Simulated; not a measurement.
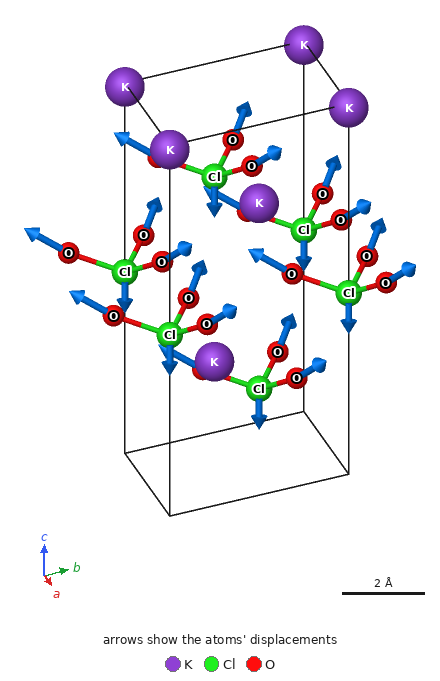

Phonons of a crystal of KClO3 (a generated structure), space group R3m (No. 160), at the zone centre. The optical levels lie at 55, 98, 101 (×2), 124 (×2), 449 (×2), 577, 895, 903 (×2) cm⁻¹. One mode is drawn. Displacements are drawn as blue arrows; their common scale and sign are arbitrary. A ball-and-stick model of the conventional cell (3 times the calculation's cell), seen slightly off an axis. Lengths and directions refer to the drawn axes. Only the shorter bonds are drawn.

Theory: DFT PBE, scalar-relativistic, plane waves, PAW. (plane-wave cutoff 420 eV; k-point mesh 6 × 6 × 6; occupations fixed; no spin polarisation)

Frequencies are those without the non-analytic (LO–TO) term.

Which of these frequencies is the drawn mode's?

Answer. The level at 895 cm⁻¹. This is the A₁ mode, optical level 7 of 8, counted from below, infrared- and Raman-active by symmetry. The K atoms hardly move; it stretches short Cl–O bonds (1.51 Å); the kinetic energy is shared as O 72 %, Cl 28 %. Its infrared intensity is 1.3 (D/Å)²/amu.

The PBE phonon run behind this took 12 min (wall time) on one thread of Arm Neoverse V1, with a peak memory of 1.1 GiB. Command: `dft run input.yaml --threads 1 --pin off --max-ram 2560MiB --backend cpu --events-out ev --progress --plain --runs-dir out`. The host was shared, so the time is rough. The program was a development build.
